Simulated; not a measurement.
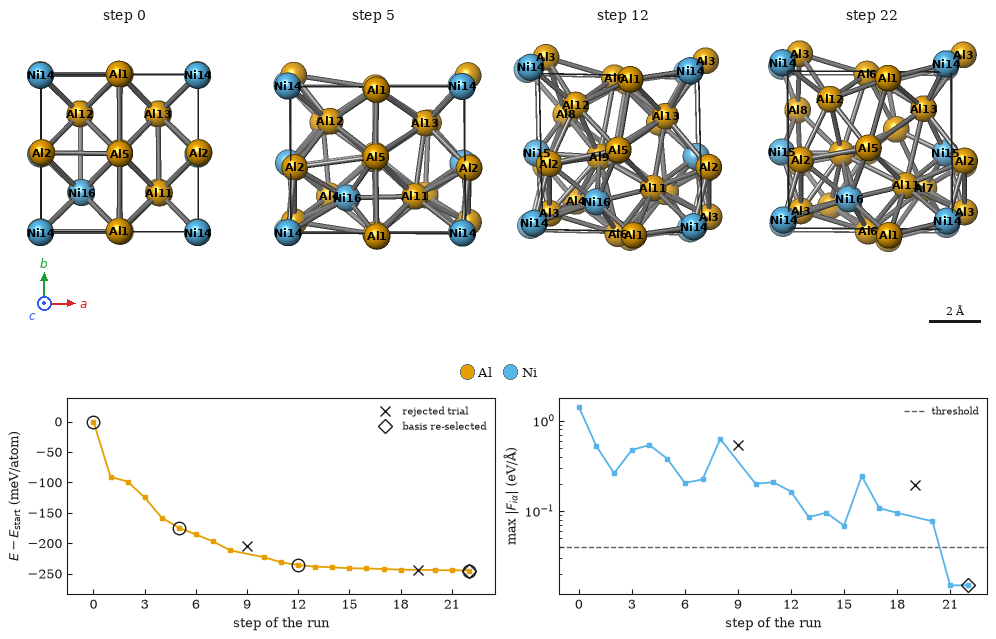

Frames of a relaxation of crystalline Al₁₃Ni₃ (a generated structure, set up in P1) (coarse preliminary run), marked on the history of the run. A ball-and-stick model of the cell of the calculation, seen along the c axis.

Case: elements placed on the bcc lattice at random.

Computed with DFT PBE, scalar-relativistic, plane waves, PAW. Settings: plane-wave cutoff 420 eV; k-point mesh 2 × 2 × 2; occupations gaussian; smearing width 0.1 eV; mesh shifted by (0.5, 0.5, 0.5); collinear spin; cell and atoms relaxed; force threshold 0.04 eV/Å; at most 50 steps.

Question: Describe the path.

Answer: The energy falls by 245 meV per atom in 19 accepted moves (22 points after the start). The largest force component goes from 1.4 to 0.015 eV/Å. Pressure: −2.20 GPa at the start and 0.03 GPa at the end. The line search rejected the trial steps at points 9, 19 of the run, counted from 0. The SCF was repeated once at an unchanged geometry on a basis and grid sized afresh for the cell, which shifted the energy by 0.4 meV per atom at most. The atom that moves furthest relative to the cell is an Al atom (1.23 Å roughly along −a). By element the largest moves are Al 1.23 Å, Ni 0.89 Å. The drawn cell changes as follows: a 6.276 → 6.538 Å (+4.2 %), b 6.276 → 6.280 Å (+0.1 %), c unchanged at 6.276 Å, α 90.0° → 87.5°, β 90.0° → 89.5°, γ 90.0° → 90.8°; the volume changes by +4.1 %. Among the contacts that change: Al–Al 4.477 → 2.827 Å, Al–Al 4.401 → 2.830 Å, Al–Al 4.452 → 2.881 Å, Al–Al 2.700 → 4.247 Å. New near contacts form: Al–Ni (3.11 → 2.37 Å), Al–Ni (3.12 → 2.42 Å), Al–Ni (3.14 → 2.42 Å), Al–Ni (3.14 → 2.46 Å). Near contacts open: Ni–Ni (2.75 → 3.78 Å). Bond angles that change, for instance: Al–Al–Ni 178.4° → 115.5°, Al–Al–Al 178.9° → 126.4°, Al–Al–Al 179.6° → 127.2°. The space group, which depends on the tolerance, stays P1 (No. 1). The program noted that the starting moments weren't kept. Energy changes below include the shifts from bases selected anew. From step 0 to 5: an Al atom moves most (0.58 Å), volume −3.3 %, energy −174 meV per atom. From step 5 to 12: an Al atom moves most (0.70 Å), volume +3.7 %, energy −61.4 meV per atom. From step 12 to 22: an Al atom moves most (0.85 Å), volume +3.8 %, energy −8.9 meV per atom.

| step | E − E(0), meV/atom | largest force component, eV/Å | pressure, GPa | volume, Å³/atom | note |
| --- | --- | --- | --- | --- | --- |
| 0 | 0.00 | 1.4306 | -2.20 | 15.450 |  |
| 1 | -90.95 | 0.5216 | 1.10 | 15.011 |  |
| 2 | -98.49 | 0.2609 | -0.09 | 15.205 |  |
| 3 | -124.69 | 0.4728 | -0.46 | 15.128 |  |
| 4 | -157.94 | 0.5378 | 0.68 | 14.944 |  |
| 5 | -174.42 | 0.3797 | 0.38 | 14.947 |  |
| 6 | -185.44 | 0.2037 | 0.31 | 14.981 |  |
| 7 | -196.73 | 0.2234 | 0.27 | 15.074 |  |
| 8 | -211.58 | 0.6276 | 0.60 | 15.219 |  |
| 9 | -204.62 | 0.5436 | 0.53 | 15.482 | rejected |
| 10 | -222.89 | 0.1997 | -0.18 | 15.330 |  |
| 11 | -231.35 | 0.2077 | -0.06 | 15.433 |  |
| 12 | -235.84 | 0.1639 | 0.45 | 15.493 |  |
| 13 | -238.37 | 0.0855 | -0.07 | 15.665 |  |
| 14 | -239.50 | 0.0953 | -0.07 | 15.729 |  |
| 15 | -240.96 | 0.0686 | -0.10 | 15.836 |  |
| 16 | -241.38 | 0.2432 | 0.08 | 15.910 |  |
| 17 | -242.19 | 0.1069 | 0.12 | 15.895 |  |
| 18 | -243.36 | 0.0952 | 0.16 | 15.986 |  |
| 19 | -243.24 | 0.1943 | -0.03 | 16.127 | rejected |
| 20 | -244.05 | 0.0766 | -0.09 | 16.089 |  |
| 21 | -244.32 | 0.0149 | -0.01 | 16.088 |  |
| 22 | -244.71 | 0.0150 | 0.03 | 16.088 | same geometry, new basis |

Limits of the set-up: the k-point mesh may be coarse for a cell with partly filled bands.

Run time: the PBE cell relaxation behind this (16 atoms in its input) took 2.6 min (wall time) on 4 threads of Arm Neoverse V2, with a peak memory of 0.67 GiB. The command was `dft run input.yaml --threads 4 --pin off --max-ram 9216MiB --backend cpu --events-out ev --progress --plain --runs-dir out`. The host was shared with other jobs. The program was a development build.
